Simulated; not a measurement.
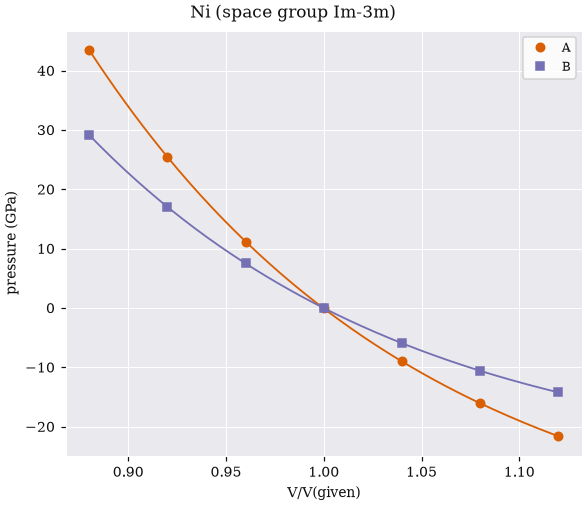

The plot gives the computed pressure against V/V(given), with one curve for each functional, for Ni (space group Im-3m). The labels are replaced by letters. In alphabetical order the cases are: BLYP; LDA.

How it was computed, with an electronic-structure code: plane-wave DFT, scalar-relativistic PAW made under PBE with cores redone for the functional, no dispersion; the given relaxed cell is scaled uniformly, energy at zero smearing counts from the unscaled cell, pressure at the given Fermi-Dirac smearing is positive in compression. All runs: no spin polarisation.

wave cutoff 420 eV; smearing width 0.1 eV.

Which letter stands for which functional?

A: LDA; B: BLYP.

Keep in mind: held non-magnetic: a magnetic state may lie lower.

Timing: 14 timed runs behind this took 0.52 to 1.2 s of wall time each (median 0.77 s), on 2 threads of Arm Neoverse V2 or Intel Xeon 6975P-C (Granite Rapids). The hosts were shared, and the program was a development build.
